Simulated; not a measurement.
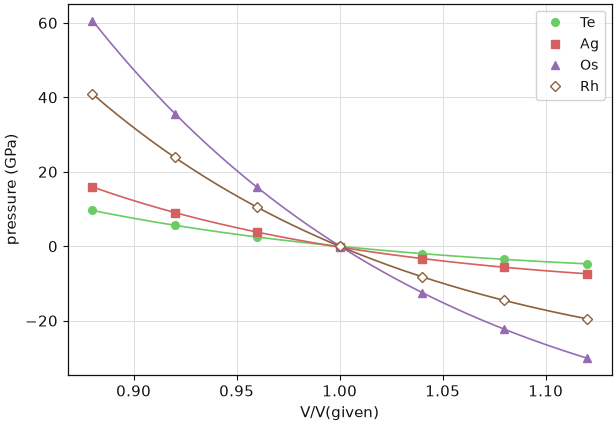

Figure. Pressure against V/V(given), with one curve for each element, for Ag, Os, Rh and Te (all in space group Im-3m (No. 229)).

Settings that differ: Te: k mesh 13×13×13; Ag: k mesh 15×15×15; Os: k mesh 16×16×16; Rh: k mesh 16×16×16; V(given) differs: Te 28.52 Å³/atom, Ag 18.02 Å³/atom, Os 14.79 Å³/atom, Rh 14.50 Å³/atom.

The fitted equilibrium volumes, smallest first, are Rh 14.47, Os 14.77, Ag 17.97, Te 28.47 Å³/atom. The fitted bulk moduli, smallest first, are Te 56, Ag 89, Rh 233, Os 352 GPa. For Te, the pressure falls from 9.60 GPa at V/V(given) 0.88 to −4.75 GPa at 1.12, and changes sign near 1.00. For Ag, the pressure falls from 15.92 GPa at V/V(given) 0.88 to −7.41 GPa at 1.12, and changes sign near 1.00. For Os, the pressure falls from 60.63 GPa at V/V(given) 0.88 to −30.07 GPa at 1.12, and changes sign near 1.00.

Calculation: plane-wave DFT, scalar-relativistic PAW made under PBE with cores redone for the functional, no dispersion; the given relaxed cell is scaled uniformly, energy at zero smearing counts from the unscaled cell, pressure at the given Fermi-Dirac smearing is positive in compression. Level: PBE, no spin polarisation.

```csv
setting,value
wave cutoff,420 eV
smearing width,0.1 eV
```

Time and hardware: 28 timed runs behind this (PBE equation of state) took 1.7 to 4.1 s of wall time each (median 2.7 s), on one thread of Intel Xeon Platinum 8259CL (Skylake/Cascade Lake). Launch command: `dft run input.yaml --threads 1 --pin off --max-ram 3584MiB --backend cpu --events-out ev --progress --plain --runs-dir out`. The hosts were shared, so the times are rough. The program was a development build.
